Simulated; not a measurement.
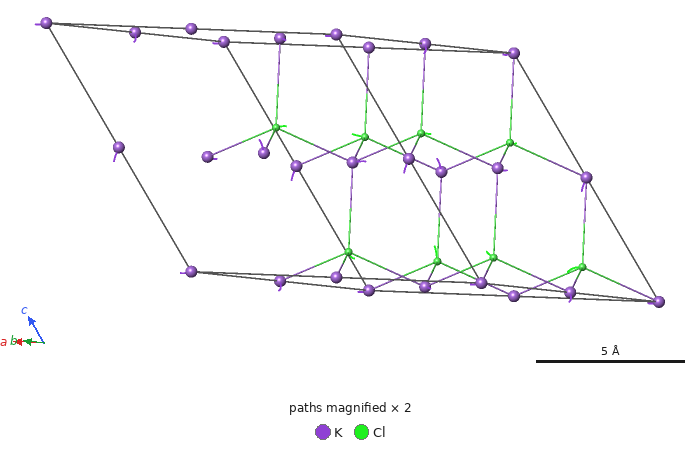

A Born-Oppenheimer molecular dynamics run of a 16-atom cell of KCl (built on the zincblende type), 60 fs long. Lines trace each atom's path, in the colour of its element; spheres stand at the starting positions. The excursions are magnified 2 times. Seen from a free direction in the reduced simulation cell.

Level of theory: DFT, r2SCAN, plane waves, PAW. Run with plane-wave cutoff 500 eV; k-point mesh 2 × 2 × 2; Fermi-Dirac smearing 0.039 eV; constant energy (NVE); velocities drawn for 450 K; time step 3 fs.

Input file:
```yaml
crystal:
  lattice:
    - [0.0, 7.0145657209, 7.0145657209]
    - [7.0145657209, 0.0, 7.0145657209]
    - [7.0145657209, 7.0145657209, 0.0]
  atoms:
    - { symbol: K, position: [0.0, 0.0, 0.0] }
    - { symbol: Cl, position: [0.125, 0.125, 0.125] }
    - { symbol: K, position: [0.0, 0.0, 0.5] }
    - { symbol: Cl, position: [0.125, 0.125, 0.625] }
    - { symbol: K, position: [0.0, 0.5, 0.0] }
    - { symbol: Cl, position: [0.125, 0.625, 0.125] }
    - { symbol: K, position: [0.0, 0.5, 0.5] }
    - { symbol: Cl, position: [0.125, 0.625, 0.625] }
    - { symbol: K, position: [0.5, 0.0, 0.0] }
    - { symbol: Cl, position: [0.625, 0.125, 0.125] }
    - { symbol: K, position: [0.5, 0.0, 0.5] }
    - { symbol: Cl, position: [0.625, 0.125, 0.625] }
    - { symbol: K, position: [0.5, 0.5, 0.0] }
    - { symbol: Cl, position: [0.625, 0.625, 0.125] }
    - { symbol: K, position: [0.5, 0.5, 0.5] }
    - { symbol: Cl, position: [0.625, 0.625, 0.625] }
kpoints:
  mp_grid: { grid: [2, 2, 2] }
hamiltonian:
  xc: r2scan
scf:
  occupations: { method: fermi_dirac, width: 0.039 }
md:
  ensemble: nve
  temperature: 450
  timestep: 3.0
  n_steps: 20
  initial_velocities: maxwell_boltzmann
  seed: 721
```

Launched with:
```bash
dft run input.yaml --threads 4 --pin off --max-ram 3686MiB --backend cpu --events-out ev --progress --plain --runs-dir out
```

What do the traces tell about the motion?

Root-mean-square distances from the starting positions over the second half, with the common drift of all atoms taken out: K 0.23 Å, Cl 0.18 Å. The run lasts only 60 fs, too short to tell vibration from diffusion. The mean temperature in the second half is 231 K (standard deviation 39 K). The potential energy still changes at the end, so equilibrium isn't shown. The potential energy in the second half lies on average 26.5 meV per atom above the first frame. The total energy stays between 0 and 0.05 meV per atom of its start. A straight-line fit has a slope that amounts to +0.059 meV per atom over 60 fs (0.2 % of the mean kinetic energy), and the ripple about it is under 0.1 % of the kinetic energy's fluctuation. With a drift under 2 % and a ripple under 7 %, the integration is accurate.

Cost: the r2SCAN dynamics run behind this (16 atoms in its input) took 4.5 min of wall time on 4 threads of Intel Xeon Platinum 8375C (Ice Lake), with a peak memory of 3.1 GiB. The host was shared, so the time is rough. The program was a development build.
